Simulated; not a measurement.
**Run report: SnO, single-point calculation**

SnO (F-43m, 2 atoms in the cell), computed with DFT LDA, scalar-relativistic, plane waves, PAW, no spin polarisation.

Figures and captions count atoms from 1; the log counts them from 0 in places.

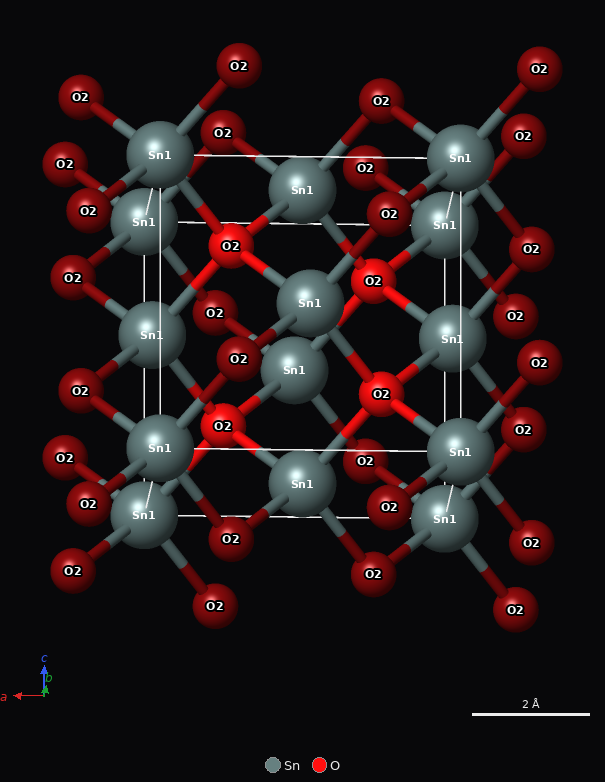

Fig. 1: The structure as given in the input (ball-and-stick view of the cell 4 times as large as that of the calculation, set on its symmetry axes, seen at an oblique angle; neighbours outside the cell are drawn fainter; atoms are numbered from 1 in the order of the input). An atom can appear more than once, as a periodic image. Near neighbours in the periodic cell (some may lie outside the picture): Sn has 4 O at 2.23 Å; O has 4 Sn at 2.23 Å.

**Summary**

| quantity | value |
| --- | --- |
| outcome | converged |
| space group (tolerance 0.01 Å) | F-43m (216) |
| electrons treated | 20 |
| free energy | −6433.7436 eV |
| Fermi energy | 10.744 eV |
| gap on the k-point mesh | none (metallic) |
| pressure | 8.60 GPa |
| largest force (length of the vector) | under 0.001 eV/Å |
| hardware | 4 threads of Intel Xeon @ 2.70GHz, 189 GiB of memory available, shared host |
| wall time | 0.63 s (CPU time 1.3 s) |
| peak memory | 0.32 GiB |

The cell is under a pressure of 8.6 GPa at this level, so it is not at its volume of zero pressure.

**Input file**
```yaml
crystal:
  lattice:
    - [0.0, 2.5772916017, 2.5772916017]
    - [2.5772916017, 0.0, 2.5772916017]
    - [2.5772916017, 2.5772916017, 0.0]
  atoms:
    - { symbol: Sn, position: [0.0, 0.0, 0.0] }
    - { symbol: O, position: [0.25, 0.25, 0.25] }
basis:
  ecutwfc: 420
kpoints:
  mp_grid: { grid: [6, 6, 6] }
hamiltonian:
  xc: lda
scf:
  occupations: { method: gaussian, width: 0.05 }
output:
  forces: true
  stress: true
  eigenvalues: true
```

Launched with:
```bash
dft run input.yaml --threads 4 --pin off --max-ram 12288MiB --backend cpu --events-out ev --progress --plain --runs-dir out
```

**Log**
```
Engine: dft, x86_64-unknown-linux-gnu
Pseudopotentials: kind: paw
Pseudopotential: Sn, paw, valence charge 14, recommended cutoff 420 eV (normal), Sn.paw
Pseudopotential: O, paw, valence charge 6, recommended cutoff 420 eV (normal), O.paw
Functional definition: SPW92
  exchange = slater_x
  correlation = pw_c
Crystal: 2 atoms, lattice volume = 34.239 Å³
Basis set: ecut = 420 eV, 645 PW (Γ)
Bands: 14, of which v1, the nominal top of the filled ones, is band 10 counted from 1 (9 counted from 0)
Symmetry: 24 space group operations
Space group: F-43m (ITA 216), of the structure as read, at distance tolerance 3.2e-5 Å
k-points: 16 of 216 (time reversal used)
Non-local potential: Sn, projectors of the file, l = 0: 2, l = 1: 2, l = 2: 2, l = 3: 2
Non-local potential: O, projectors of the file, l = 0: 2, l = 1: 2, l = 2: 1
PAW form: soft (Blöchl's): semilocal exchange-correlation on the pseudo side does not see the compensation charge
PAW frozen core: Sn, regenerated for the run's functional, and the local potential with it (the file was generated under x = pbe(κ = 0.804, μ = 0.2195149727645171), c = pbe(β = 0.06672455060314922))
PAW frozen core: O, regenerated for the run's functional, and the local potential with it (the file was generated under x = pbe(κ = 0.804, μ = 0.2195149727645171), c = pbe(β = 0.06672455060314922))
PAW one-centre angular grid: Sn, 590 points (default); XC on 64 Gauss nodes
PAW one-centre angular grid: O, 110 points (default); XC on 64 Gauss nodes
Initial density: superposition of atomic densities (neutral atoms: chi_scale 0, normalization atom), corrected by the library's trained network
Initial wavefunctions: pseudopotential atomic-orbital guess
Functional: x = slater, c = lda
SCF iter   1: F=—  HF=-6433.793551 eV  |F-HF|=—  |Δ(HF+E_count)|=         —  Δρ=2.52e-2  dr2=2.40e-1  ethr=1.77e-3  ⟨swp⟩=5.6  Hψ=1270  notcnv=0
preconditioner: auto → LDOS  [insulator: Δε(μ)=0.193 eV  Ē_g=19.558 eV  σ=0.050 eV  W_gap=0.77  n_scr=14 (ndim 8)  ℏωp=28.4 eV  f_vac=0.013  D(μ)=1.10/eV (n_scr^D=8)  ε∞_Penn≈3.1  β→1.0]
SCF iter   2: F=—  HF=-6433.747776 eV  |F-HF|=—  |Δ(HF+E_count)|=   4.58e-2  Δρ=6.82e-3  dr2=9.84e-3  ethr=1.20e-3  ⟨swp⟩=2.5  Hψ=459  notcnv=0
preconditioner: auto → Kerker (q_TF=auto, 2.494 Å⁻¹)  [metal: Δε(μ)=0.027 eV  Ē_g=19.723 eV  σ=0.050 eV  W_gap=0.28  n_scr=14 (ndim 8)  ℏωp=28.4 eV  f_vac=0.008  D(μ)=2.22/eV (n_scr^D=14)  β→0.5]
SCF iter   3: F=—  HF=-6433.743962 eV  |F-HF|=—  |Δ(HF+E_count)|=   3.81e-3  Δρ=1.75e-3  dr2=1.21e-3  ethr=4.92e-5  ⟨swp⟩=2.0  Hψ=446  notcnv=0
SCF iter   4: F=—  HF=-6433.743615 eV  |F-HF|=—  |Δ(HF+E_count)|=   3.47e-4  Δρ=6.51e-4  dr2=1.92e-4  ethr=6.07e-6  ⟨swp⟩=1.0  Hψ=224  notcnv=0
SCF iter   5: F=—  HF=-6433.743560 eV  |F-HF|=—  |Δ(HF+E_count)|=   5.53e-5  Δρ=1.79e-4  dr2=1.44e-5  ethr=9.62e-7  ⟨swp⟩=2.5  Hψ=387  notcnv=0
SCF iter   6: F=—  HF=-6433.743559 eV  |F-HF|=—  |Δ(HF+E_count)|=   9.58e-7  Δρ=4.85e-5  dr2=1.07e-6  ethr=7.21e-8  ⟨swp⟩=1.0  Hψ=224  notcnv=0
SCF iter   7: F=-6433.743559 eV  HF=-6433.743559 eV  |F-HF|=1.17e-8  |Δ(HF+E_count)|=   8.05e-8  Δρ=9.22e-6  dr2=2.38e-8  ethr=5.00e-10  ⟨swp⟩=5.9  Hψ=979  notcnv=0
SCF 1 converged in 7 iterations: F = -6433.743559 eV  dr2 = 2.38e-8
  greatest PAW one-centre occupation: 0.993 electrons in one spin orbital (limit 2), on the Sn atom at site 0 (counted from 0), in its partial waves of l = 2
```

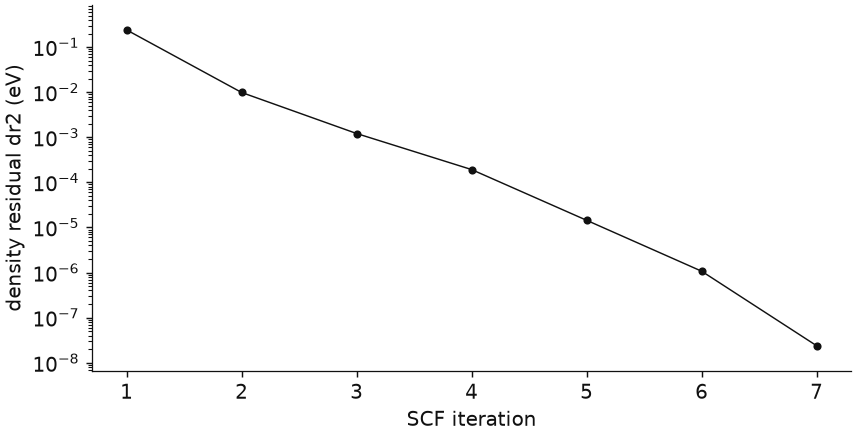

Fig. 2: Convergence of the self-consistent field: density residual dr2 against the SCF iteration. The residual falls at every step.

```
SCF converged after 7 iterations
Free energy (F): -6433.743559 eV
Harris-Foulkes:  -6433.743559 eV  (|F-HF|=1.17e-8)
Internal energy: -6433.740584 eV  (E = F + TS)
E sigma→0 (E₀):  -6433.742072 eV
Entropy (-TS):   -0.002974 eV (-1.487 meV/atom)
Fermi energy:    10.743772 eV
--- Per-component energies (eV) ---
  E_band       = -89.374686
  E_kinetic    = 363.359966
  E_local      = -1213.297522  (includes V_loc(G=0)·N_el)
  E_nonlocal   = 21.985889
  E_hartree    = 660.447704
  E_xc         = -452.773787
  E_vxc        = -193.286160  (∫ρ·V_xc dr)
  E_paw        = -4140.066404  (= ΣΔE_a)
  E_vpaw       = -389.033279  (= ΣTr[D̂ρ^β])
  E_aug_tail   = 0.002334  (compensation charges beyond the density's cutoff)
  E_ewald      = -1673.920584
  E_core_change = 0.521820  (= ΣΔE_core)
  E_smearing   = -0.002974  (= −TS)
  E_closure    = 0.000000  (closes the sum)
  Σ components = -6433.743559   (vs F -6433.743559, Δ=0.00e0)
--- Forces (eV/Å), atoms counted from 1 ---
  atom   1  Sn    -0.00000000     0.00000000    -0.00000000
  atom   2  O      0.00000000    -0.00000000    -0.00000000
  max |Σ_I F_I| component: 1.48e-16 eV/Å
--- Stress (GPa, compression-positive) ---
        8.595868       0.000000      -0.000000
       -0.000000       8.595868       0.000000
       -0.000000       0.000000       8.595868
  P = ⅓ Tr σ = 8.5959 GPa (85.959 kbar)
--- Band table (eV; the first three rows and the last of 16) ---
  k-point 0: bands = ["-11.4043", "-11.4043", "-11.4043", "-11.3005", "-11.3005", "-9.5299", "4.0483", "5.9921", "5.9921", "5.9921", "15.2904", "15.2904", "15.2904", "20.5677"]
  k-point 1: bands = ["-11.4936", "-11.3905", "-11.3905", "-11.2995", "-11.2995", "-9.2686", "3.1791", "5.8528", "5.8528", "6.7612", "13.8715", "15.4344", "15.4344", "20.5555"]
  k-point 2: bands = ["-11.6406", "-11.3755", "-11.3755", "-11.2847", "-11.2847", "-8.7313", "1.9144", "5.5943", "5.5943", "7.7115", "12.4332", "15.4832", "15.4832", "19.5149"]
  k-point 15: bands = ["-11.7777", "-11.3441", "-11.3305", "-11.2834", "-11.2749", "-8.1406", "1.7883", "4.2232", "4.2295", "10.7530", "10.7571", "14.2881", "15.0516", "18.0454"]
```

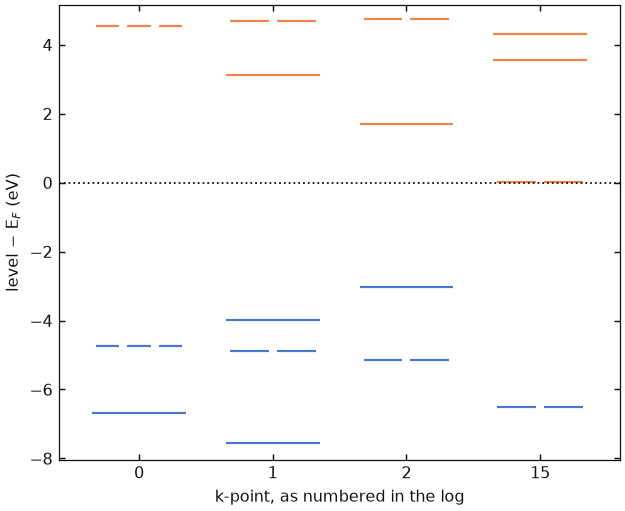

Fig. 3: Kohn–Sham levels near the Fermi level (dotted) at the few k-points that the log prints; levels within 0.02 eV of each other stand side by side. The system is metallic on the full mesh.
